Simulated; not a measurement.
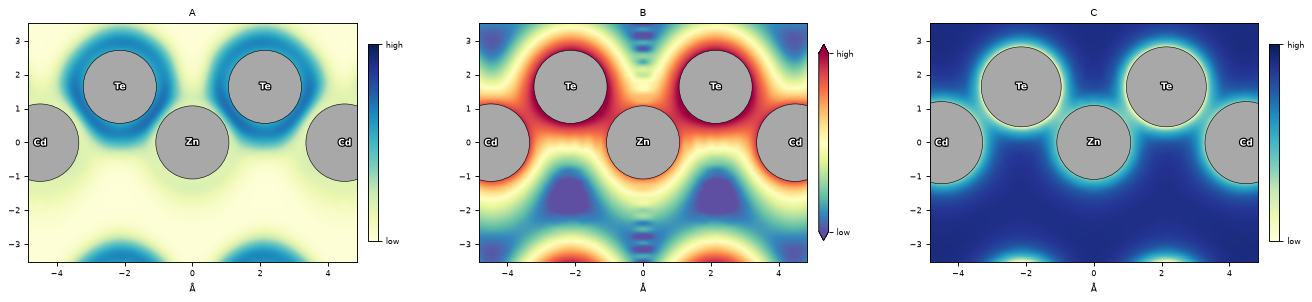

Zn3CdTe4: 3 fields on the (100) plane of the conventional cell, with unlabelled colour scales. Grey discs cover the atomic cores.

Space group Pmm2; a structure generated by program, which may or may not match a known phase; changed on purpose from its base cell (volume × 1.03, shape and atoms relaxed).

All numbers below come from DFT PBE, scalar-relativistic, plane waves, PAW.

### The panels show electron localisation function, electrostatic potential energy of an electron and valence pseudo-density in some order. Assign them.

Panel A: electron localisation function. Panel B: valence pseudo-density. Panel C: electrostatic potential energy of an electron (low next to the atoms, rising into the space between them). From the grid: Zn–Te (2.70 Å): ρ is about 0.38 e/Å³ halfway, with its minimum of 0.34 e/Å³ about 1.2 Å from Zn; the ELF peaks at about 0.70 in the valence shell of Te, 1.2 Å from its nucleus, and is about 0.65 at the midpoint. Cd–Te (2.87 Å): the density is about 0.32 e/Å³ at the midpoint; the ELF is about 0.50 at the midpoint and 0.15 at its lowest between the atoms.

Cost: the PBE fixed-volume relaxation behind this (8 atoms in its input) took 33 s of wall time on 4 threads of Intel Xeon 6975P-C (Granite Rapids), with a peak memory of 1 GiB. Command: `dft run input.yaml --threads 4 --pin off --max-ram 8192MiB --backend cpu --events-out ev --progress --plain --runs-dir out`. The host was shared with other jobs. The program was a development build.
